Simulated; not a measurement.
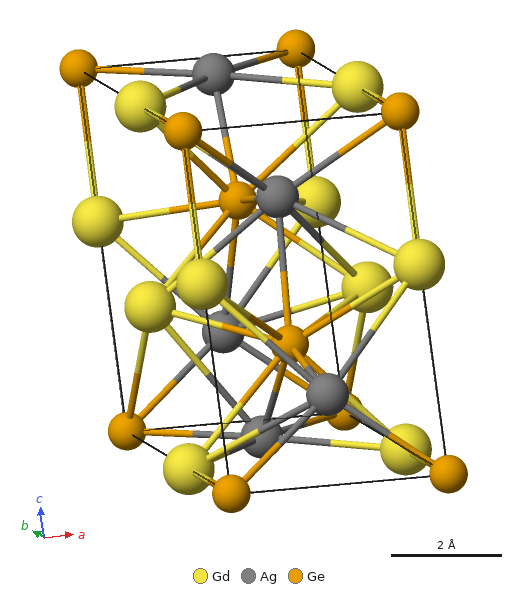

Figure: ball-and-stick view slightly off an axis. The parallelepiped is the cell (the run's own, in a reduced setting).

```
CELL_PARAMETERS angstrom
0.11771 0.05432 4.21231
6.82392 -0.14053 0.19920
3.29026 6.12744 0.17921
ATOMIC_POSITIONS crystal
Gd 0.00506 0.41805 0.99703
Gd 0.99602 0.00091 0.57928
Gd 0.99938 0.58162 0.41646
Ag 0.50128 0.74779 0.00170
Ag 0.49690 0.99375 0.24946
Ag 0.49848 0.24390 0.75135
Ge 0.50250 0.33172 0.32935
Ge 0.49923 0.66519 0.66847
Ge 0.99794 0.99148 0.00309
```

Run with DFT, PAW plane waves, PBE and these settings: a 420 eV plane-wave basis, k-points about 0.37 Å⁻¹ apart, Fermi-Dirac smearing of 0.1 eV, collinear spins.

### Which magnetic order comes out?

In the lowest state found: ferrimagnetic (within this cell). Site moments: 2 Gd +6.9 μB and 1 Gd −7.0 μB. The net spin moment of the whole cell is 7.0 μB.

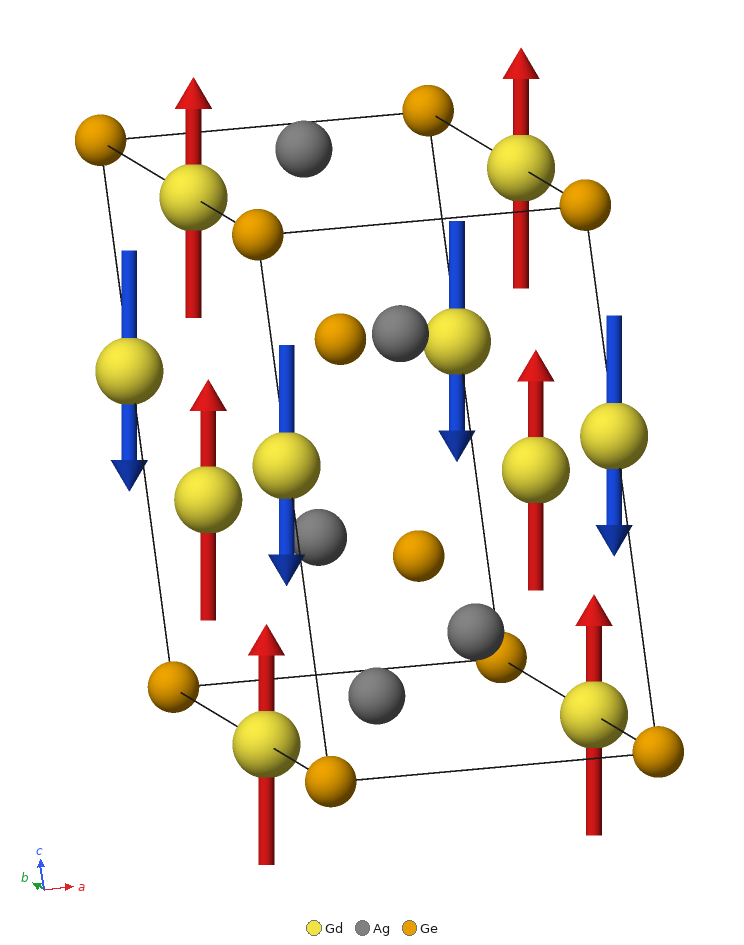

Arrows are the site magnetic moments above 0.25 μB; longer means larger, and red and blue are up and down (without spin-orbit coupling the axis itself is arbitrary).

It derives from a known structure type with the cell strained and the atoms shaken on purpose. The atoms were relaxed in a fixed cell with DFT, PAW plane waves, PBE.

At this level of theory the cell isn't at rest (compressed, at 8 GPa), so its distances can differ from those at equilibrium, the more so the softer the solid, and its magnetic state may change on relaxation.

Cost: the run behind this (9 atoms in its input) needed 3.5 min of wall time on 2 threads of Intel Xeon Platinum 8259CL (Skylake/Cascade Lake), with a peak memory of 0.97 GiB. The command was `dft run input.yaml --threads 2 --pin off --max-ram 4096MiB --backend cpu --events-out ev --progress --plain --runs-dir out`. The host was shared, and the program was a development build.
